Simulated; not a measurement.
Pd (P6/mmm, No. 191): coordinates from a relaxation with DFT, LDA (PW92), plane waves (420 eV) with PAW, scalar-relativistic; the starting structure was generated, so it need not be a known form of this composition.

```
Pd
1.0
     4.38417    0.00000    0.00000
    -2.19209    3.79680    0.00000
     0.00000    0.00000    2.60797
Pd
3
Direct
  0.00000 0.00000 0.00000
  0.33333 0.66667 0.50000
  0.66667 0.33333 0.50000
```

Question: What will a HAADF-like image along [102] show? Simulated incoherent Z contrast: every atom adds Z^1.7 spread by a probe of 0.64 Å full width; channelling and multiple scattering are left out. The probe carries 25 % of its weight in a tail 2.5 times as wide. The display is stretched by a gamma of 0.8; percentages refer to the linear signal. Shot noise and the speckle of an amorphous layer were added.

Answer: The columns repeat on a rectangular net of 1.68 × 3.80 Å (plane group p2mm). All columns are alike (Pd). The shortest distance between visible columns is 1.27 Å in projection. Along the beam the structure repeats every 6.81 Å (by the cell; the image doesn't show it).

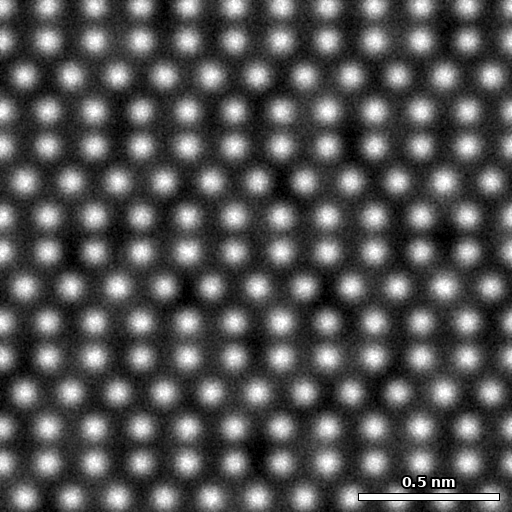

The simulated image.

Timing: the run behind this (3 atoms in its input) needed 13 s (wall time) on 2 threads of Arm Neoverse V1. The host was shared, so the time is rough. The program was a development build.
